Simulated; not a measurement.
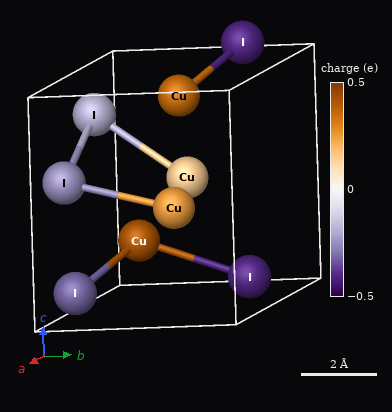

We look at a ball-and-stick model of the crystal slightly off an axis. The wireframe shows the simulation cell. The atoms of this CuI cell are coloured by their Bader charge.

The calculation used DFT, PAW plane waves, r2SCAN+U, with E_cut = 500 eV, a 3×3×3 grid in reciprocal space, Fermi-Dirac smearing of 0.042 eV, U_eff = 5.59 eV on Cu d, no spin polarisation.

**Who donates electrons here and who accepts them?**

Most positive: Cu; most negative: I. Charges: about Cu +0.1 to +0.4 e; I -0.4 to -0.2 e.

The picture shows a made-up disordered cell; the geometry isn't optimised. It was the input of a calculation with the program.

At this level of theory the cell isn't at rest (force components up to 2.8 eV/Å), so its distances can differ from those at equilibrium, the more so the softer the solid.

Cost: the run behind this (8 atoms in its input) took 2.3 min on 2 threads (processor not recorded). The program was a development build.
